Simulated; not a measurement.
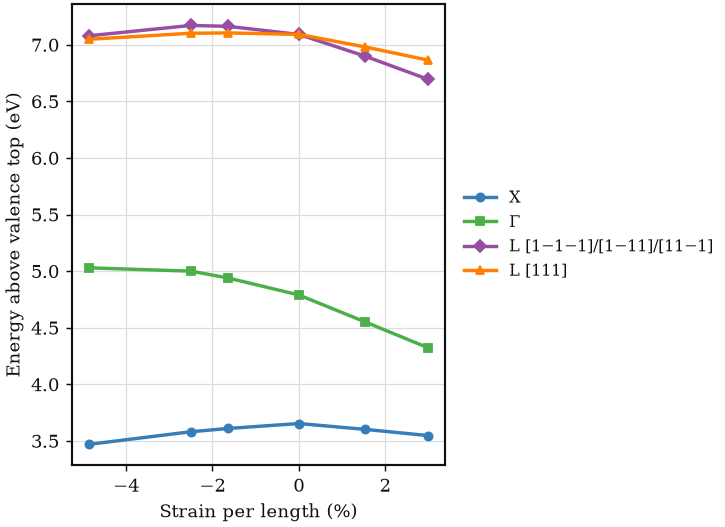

Lowest conduction level at each named k point, counted from the valence-band top at Γ. The names follow the standardised cell of this lattice; in reduced coordinates of the cell that was run, X is (0.5, 0, 0.5).

System: rocksalt CaO, space group Fm-3m (No. 225), 2 atoms in the primitive cell, relaxed with r2SCAN; unstrained, cubic a = 4.795 Å. The cell is strained biaxially in the (111) plane; the length along [111] is relaxed again with r2SCAN. Points keep the names and reduced coordinates of the unstrained primitive cell. PBE, built-in PAW set, no spin polarisation, no spin-orbit coupling, 10×10×10 k mesh, 420 eV cutoff.

### How does each level move from −4.87 % to +3 %?

X goes from 3.47 through a maximum of 3.65 eV near 0 % to 3.55 eV, Γ falls by 0.71 eV, L [1−1−1]/[1−11]/[11−1] goes from 7.08 through a maximum of 7.17 eV near −2.5 % to 6.69 eV and L [111] goes from 7.05 through a maximum of 7.10 eV near −1.64 % to 6.86 eV.

### Which of these conduction levels is lowest, and does that change?

The lowest is the one at X, over the whole range, so among these points the gap stays indirect.

The values:
| strain | X (eV) | Γ (eV) | L [1−1−1]/[1−11]/[11−1] (eV) | L [111] (eV) |
| --- | --- | --- | --- | --- |
| −4.87 % | 3.47 | 5.03 | 7.08 | 7.05 |
| −2.5 % | 3.58 | 5.00 | 7.17 | 7.10 |
| −1.64 % | 3.61 | 4.94 | 7.16 | 7.10 |
| 0 % | 3.65 | 4.79 | 7.09 | 7.09 |
| +1.54 % | 3.60 | 4.55 | 6.90 | 6.98 |
| +3 % | 3.55 | 4.32 | 6.69 | 6.86 |

The strain splits the threefold valence top at Γ, and levels count from its highest part. LDA, GGA and most meta-GGA functionals understate gaps.

Cost: 6 timed runs behind this (PBE single point; inputs of 2 atoms) needed 0.68 to 2.2 s of wall time each (median 1.7 s), on 2 to 4 threads of Intel Xeon at 2.5 GHz (Skylake/Cascade Lake), where recorded. Launch command of the longest: `dft run input.yaml --threads 4 --pin off --max-ram 4608MiB --backend cpu --events-out ev --progress --plain --runs-dir out`. Some hosts were shared with other jobs. The program was a development build.
